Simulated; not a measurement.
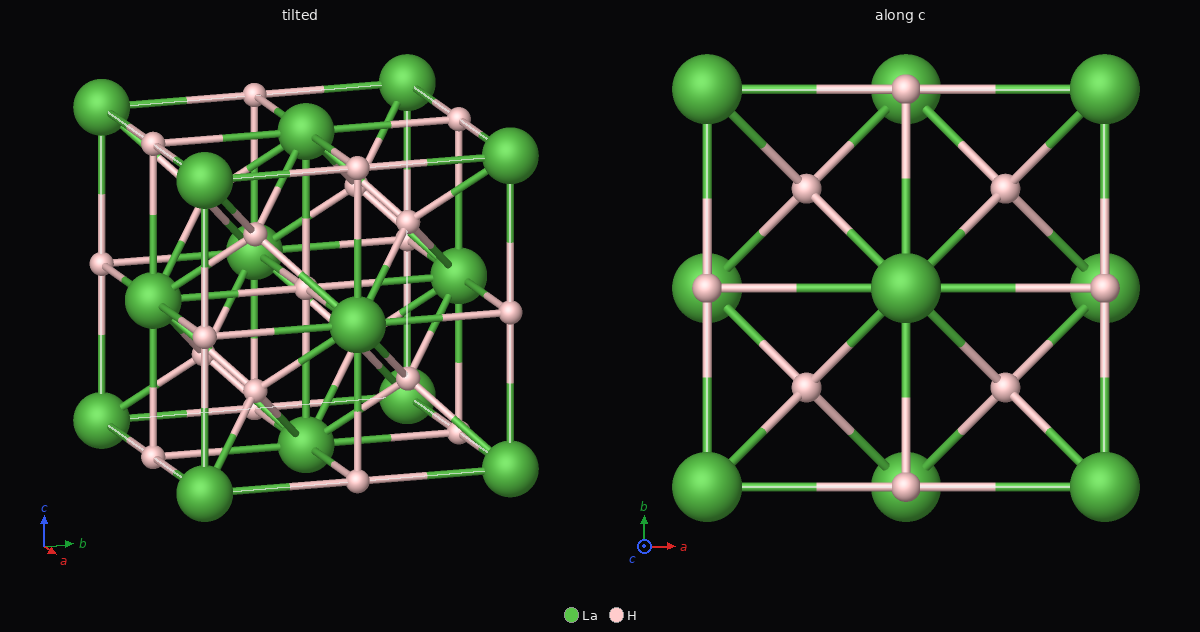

Drawn in the ball-and-stick manner and seen slightly off an axis and along the c axis. The conventional unit cell is outlined; an atom on or near a face, edge or corner is repeated at each equivalent position.

LaH$_{3}$, D0₃ (BiF₃ or Fe₃Al type), space group Fm-3m (No. 225), a = 5.571 Å, b = 5.571 Å, c = 5.571 Å, α = 90.00°, β = 90.00°, γ = 90.00°. It derives from a structure type filled with these elements by a generator (whether the compound takes this form wasn't checked). The cell was then set to another volume. It went into a calculation with the program.

This one geometry was computed with an electronic-structure code (DFT, plane waves, PAW) at five levels of theory: PBE, PBE with spin-orbit coupling, LDA, PBEsol and r2SCAN.

### Which level gives the highest pressure at this volume, and what does that say about its equilibrium volume?

Highest: PBE (-0.1 GPa), PBE with spin-orbit coupling (-0.1 GPa) and r2SCAN (0.0 GPa), which points to the largest equilibrium volume. Lowest, with the smallest volume: LDA (-4.6 GPa). Levels within 0.5 GPa of each other can't be told apart.

### How does the band gap change with the level of theory?

PBE: a metal; PBE with spin-orbit coupling: a metal; LDA: a metal; PBEsol: a metal; r2SCAN: a gap of 0.15 eV on the k-mesh.

### Collect the results in a table.

| level | cutoff (eV) | k-mesh of the run's cell | gap (eV) | pressure (GPa) |
| --- | --- | --- | --- | --- |
| PBE | 420 | 10×10×10 | metal | -0.1 |
| PBE with spin-orbit coupling | 420 | 10×10×10 | metal | -0.1 |
| LDA | 420 | 10×10×10 | metal | -4.6 |
| PBEsol | 420 | 10×10×10 | metal | -3.0 |
| r2SCAN | 500 | 10×10×10 | 0.15 | 0.0 |

Gaps are taken on the k-mesh, the band path or extra points of each run.

Wall time of the runs with 4 atoms in the input: PBE single point, 0.71 s; LDA single point, 0.98 s; PBEsol single point, 1 s; r2SCAN single point, 2 s; PBE single point with spin-orbit coupling, 6.1 s. They ran on 2 threads of Arm Neoverse V2. Launch command: `dft run input.yaml --threads 2 --pin off --max-ram 2662MiB --backend cpu --events-out ev --progress --plain --runs-dir out`. This isn't a like-for-like benchmark. The hosts were shared, and the program was a development build.
